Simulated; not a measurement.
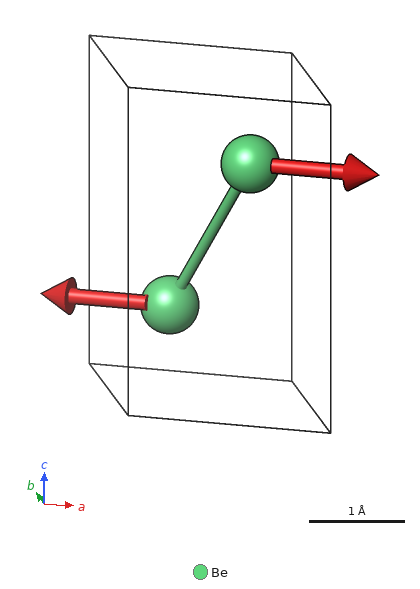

The lowest optical mode of a crystal of Be (a generated structure), space group P6₃/mmc (No. 194), at the zone centre. The red arrows give the relative displacements of the atoms. A ball-and-stick model of the cell of the calculation, seen slightly off an axis.

Computed with DFT PBE, scalar-relativistic, plane waves, PAW. Set-up: plane-wave cutoff 420 eV; k-point mesh 30 × 30 × 16; occupations fermi dirac; smearing width 0.15 eV; no spin polarisation.

The frequencies depend somewhat on the k-mesh and the smearing.

**Is the structure stable against all modes at this point?**

Yes: this softest mode has a real frequency, and so have all others here. That speaks for this wave vector alone: the rest of the zone isn't judged here. This is the E₂g mode (doubly degenerate; one member of the set is drawn) at 58.0 meV, the lowest optical level, Raman-active by symmetry. All motion is along a; atoms of one kind move against one another, with no net shift of their sublattice.

The PBE phonon run behind this took 70 s of wall time on one thread of Arm Neoverse N1, with a peak memory of 0.92 GiB. Command: `dft run input.yaml --threads 1 --pin off --max-ram 2560MiB --backend cpu --events-out ev --progress --plain --runs-dir out`. The host was shared, so the time is rough. The program was a development build.
